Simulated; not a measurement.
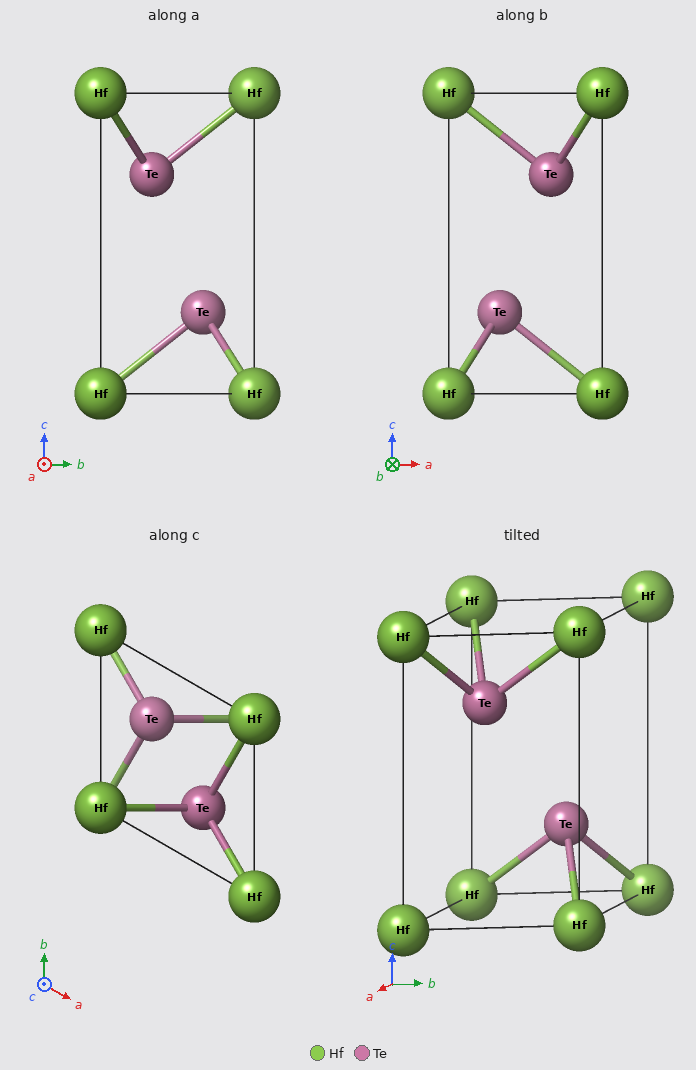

An orthographic ball-and-stick view of the structure, along the a axis, along the b axis, along the c axis and slightly off an axis. Lines trace the edges of the conventional unit cell.

Lattice parameters: a = 3.903 Å, b = 3.903 Å, c = 6.608 Å, α = 90.00°, β = 90.00°, γ = 120.00°.

Record the structure as a table of Wyckoff sites, with free fractional coordinates to two decimals.

Space group P-3m1 (No. 164).
```
atom  site       x       y     z
  Hf    1a    0.00    0.00  0.00
  Te    2d  0.3333  0.6667  0.27
```

The model was built from a structure type filled with these elements by a generator (whether the compound takes this form wasn't checked). It is drawn as it came out of a relaxation with DFT, PBE-D4, plane waves, PAW.

Run time: the PBE-D4 relaxation behind this (3 atoms in its input) took 35 s on 2 threads (processor not recorded). The program was a development build.
